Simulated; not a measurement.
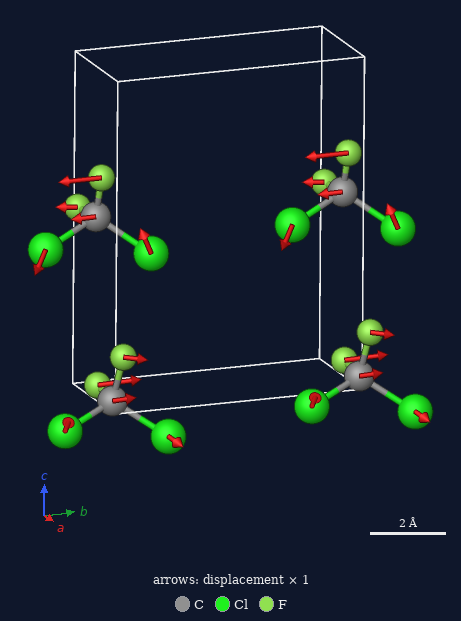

This is a relaxation of solid CCl2F2 (built on the MgH2O2-5 type type). The starting structure is drawn; red arrows show the displacements (the part carried along by the change of the cell is left out), at their true length.

A ball-and-stick model of the cell of the calculation, reduced to other axes, seen slightly off an axis. Lengths and directions refer to the drawn axes.

Case: shaken.

All numbers below come from DFT, PBEsol, plane waves, PAW. Set-up: plane-wave cutoff 420 eV; k-point mesh 4 × 2 × 4; occupations fermi dirac; smearing width 0.05 eV; no spin polarisation; cell and atoms relaxed; force threshold 0.01 eV/Å; at most 120 steps.

Which element moves most?

Answer. Fluorine: up to 1.21 Å, against 0.83 Å for chlorine.

What happened in the run?

Answer. Over 45 accepted moves (57 points after the start) the energy falls by 0.451 eV per cell of the calculation. Largest force component: 3.8 eV/Å at the start, 0.00098 eV/Å at the end. The pressure goes from −0.14 to −0.01 GPa. The line search rejected the trial steps at points 13, 14, 18, 20, 26, 27, 44, 55 of the run, counted from 0. At 4 points the geometry stayed and the basis and grid were re-selected for the new cell (energy shift of 11.9 meV per cell of the calculation at most each time). The largest moves relative to the cell, 1.21 Å, are those of F atoms. By element the largest moves are F 1.21 Å, Cl 0.83 Å, C 0.70 Å. The drawn cell changes as follows: a 5.312 → 5.328 Å (+0.3 %), b 6.668 → 6.070 Å (−9.0 %), c 9.104 → 8.980 Å (−1.4 %), α 84.1° → 84.6°, β 88.0° → 87.1°, γ 79.6° → 80.5°; the volume changes by −9.7 %. Some distances before and after: C–F 1.236 → 1.335 Å, C–F 1.386 → 1.335 Å, C–Cl 1.719 → 1.764 Å, C–Cl 1.797 → 1.764 Å. Bond angles that change, for instance: Cl–C–F 103.0° → 109.2°, Cl–C–F 114.9° → 109.5°, F–C–F 103.7° → 108.0°. The space group stays P1 (No. 1).

Limits of the set-up: without a dispersion correction the spacing of layers or molecules that only dispersion holds together is unreliable.

The PBEsol relaxation behind this (10 atoms in its input) needed 3.8 min on 2 threads of Intel Xeon 6975P-C (Granite Rapids), with a peak memory of 0.71 GiB. Command: `dft run input.yaml --threads 2 --pin off --max-ram 2211MiB --backend cpu --events-out ev --progress --plain --runs-dir out`. The host was shared, so the time is rough. The program was a development build.
